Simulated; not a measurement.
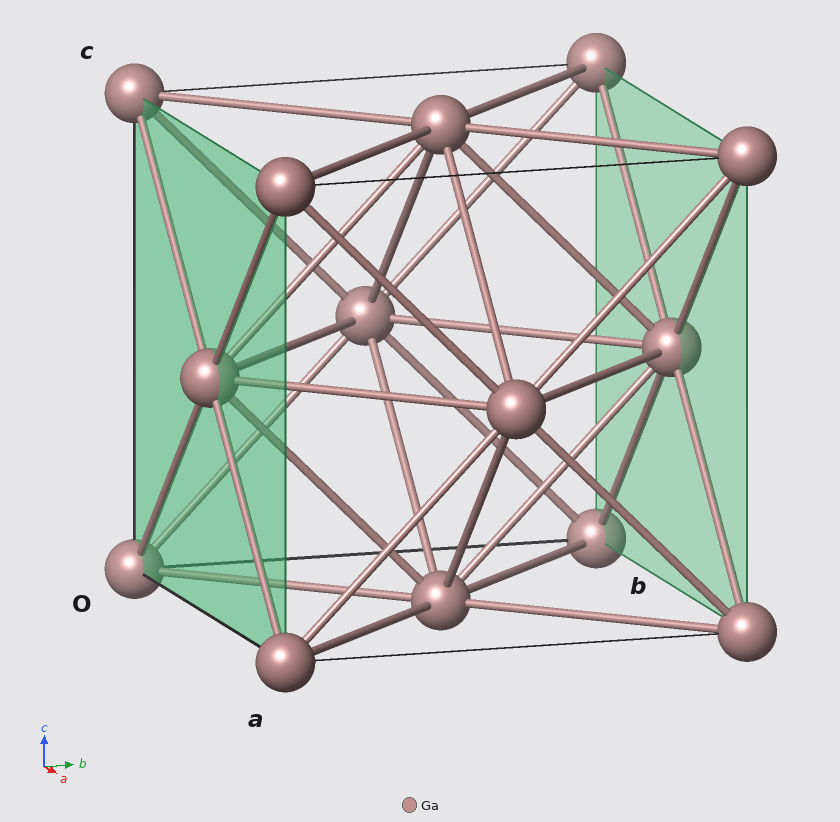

For Ga, the end point of a relaxation with the program, DFT, PBE, PAW with the program's default frozen-core files, scalar-relativistic; the starting structure was generated, so it need not be a known form of this composition: every member of one family of equally spaced planes, hx + ky + lz = a whole number, that cuts the unit cell is shaded (one member passes through the origin O). Geometry calculated from the standardised cell; symmetry tolerance 0.002 Å.

a = 4.235 Å, b = 4.235 Å, c = 4.235 Å, α = 90.00°, β = 90.00°, γ = 90.00°.

### What are the Miller indices?

(0 1 0); the opposite sign names the same planes. The member next to the origin meets the axes a never, b at 1, c never.

### What is the spacing?

d = 4.235 Å.

### Which atoms of the cell lie in these planes (within 0.03 Å)?

2 of the 4 Ga.

### The space group is Fm-3m (No. 225). How many reflections hkl are equivalent to this one (itself included), and does it occur?

6 reflections are equivalent in the Laue class m-3m. The reflection is systematically absent, by the centring.

The run behind this took 16 s (wall time) on one thread (processor not recorded). The program was a development build.
